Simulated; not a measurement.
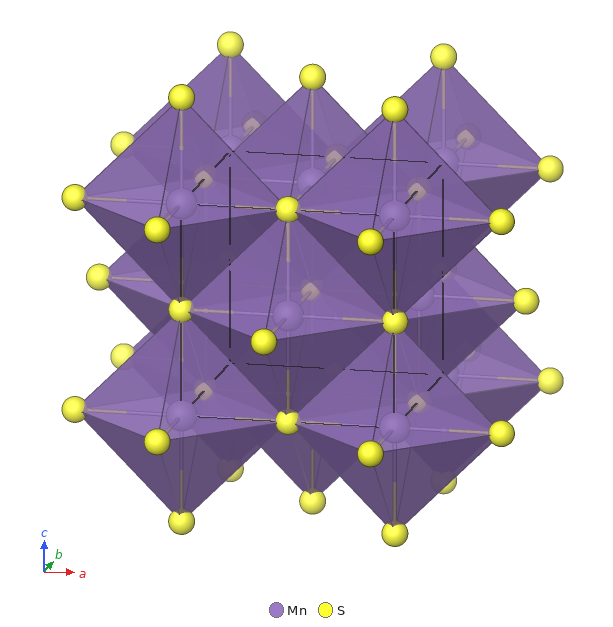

Structure drawing (polyhedral), viewed slightly off an axis. The conventional unit cell is outlined; an atom on or near a face, edge or corner is repeated at each equivalent position. A few atoms beyond the faces are included. Cell: a = 5.17 Å, b = 5.17 Å, c = 5.17 Å, α = 90.00°, β = 90.00°, γ = 90.00°.

Where the cell comes from: a generated cell, made by putting these elements into a known structure type (the compound may or may not exist in this form). No relaxation was applied. The program was used for an electronic-structure calculation on it.

> What structure is drawn here?

The formula is MnS. The atoms follow space group Fm-3m (No. 225); the Bravais lattice is face-centred cubic. This arrangement goes by the name rock salt (NaCl type). The cell comprises 4 formula units: 4 Mn, 4 S. The polyhedra are MnS6 octahedra; they share corners and edges. Mn is surrounded by six S in an octahedral arrangement at about 2.6 Å. S is linked to six Mn in an octahedral arrangement at about 2.6 Å.

Results below were computed with DFT, PAW plane waves, PBE; the settings were E_cut = 420 eV, k-points about 0.34 Å⁻¹ apart, Fermi-Dirac smearing of 0.016 eV, collinear spins.

> Which atoms carry magnetic moments in this run, and how do they order?

The state reached is antiferromagnetic. Sizes: Mn 4.1 μB; net moment 0.0 μB in the run's cell of 4 atoms.

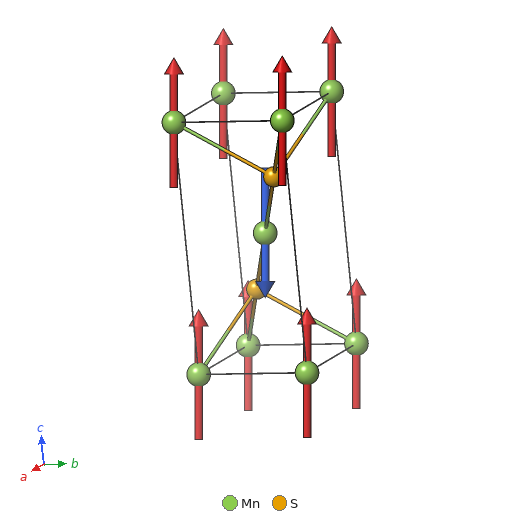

Site moments above 0.25 μB as arrows, small induced ones on non-metal atoms left out (red along the largest or up, blue against, purple across). The run's cell of 4 atoms is drawn in a reduced setting, so axes and origin can differ from the first picture.

> Is it conducting or gapped at this level?

A semiconductor at this level, with a gap of 0.79 eV on the k-mesh.

> How charged are the atoms, by the Bader scheme?

Mn +1.17 e; S -1.17 e.

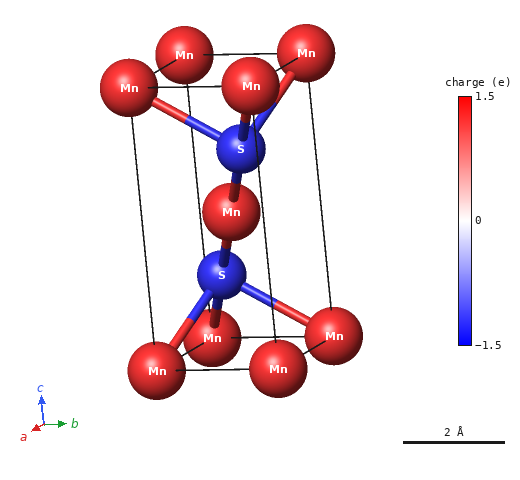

The atoms coloured by those charges. The run's cell of 4 atoms is drawn in a reduced setting, so axes and origin can differ from the first picture.

> Has the structure come to rest?

No. All forces vanish to within 0.01 eV/Å. The pressure is -1.7 GPa, so the cell would contract.

Time and hardware: the run behind this (4 atoms in its input) took 47 s of wall time on one thread (processor not recorded). The program was a development build.
